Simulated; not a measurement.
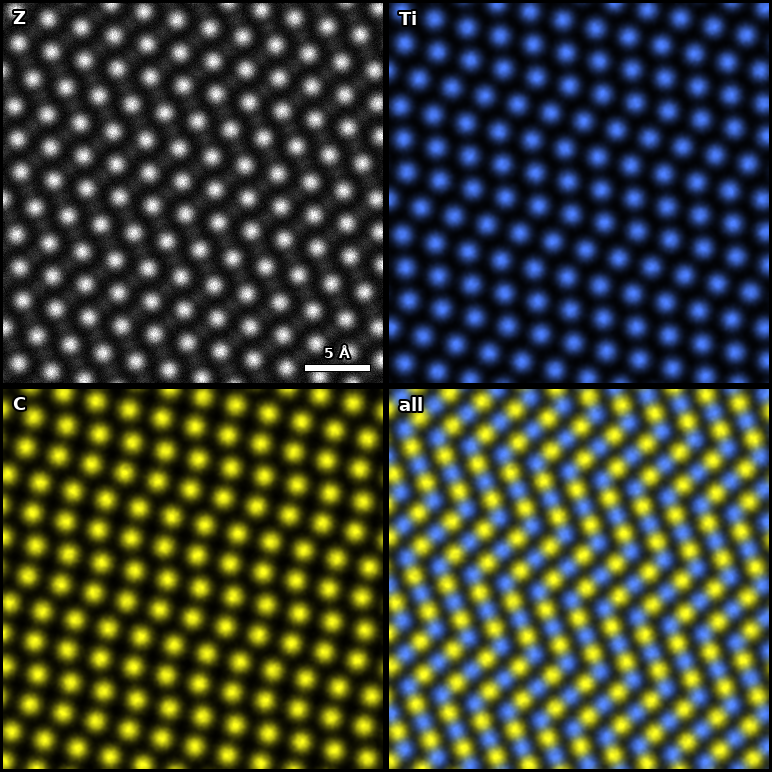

A crystal along [100]. Panel Z: The image is simulated as a sum over atoms of Z^1.7, blurred by a 0.97 Å probe (no channelling). The display is stretched by a gamma of 0.8; percentages refer to the linear signal. Shot noise was added. The other panels are simulated element maps (the number of atoms of one element along the beam, blurred by 1.3 Å, with counting noise; each on its own scale, no channelling); the last overlays them.

**Describe the distribution of the elements over the columns.**

The projected cell (2.68 × 9.79 Å, 90°) holds 8 columns: 4 of Ti and 4 of C. No column is shared by two of the mapped elements. The brightest columns of the Z-contrast image hold Ti.

The crystal is TiC (P6_3/mmc, No. 194). Atomic positions: the end point of a relaxation with the program, DFT PBE, scalar-relativistic, plane waves, PAW; the starting structure was generated, so it need not be a known form of this composition.

Cost: the PBE cell relaxation behind this (16 atoms in its input) took 2.7 min of wall time on one thread of AMD EPYC 7R43 (Zen 3), with a peak memory of 0.73 GiB. The host was shared with other jobs. The program was a development build.
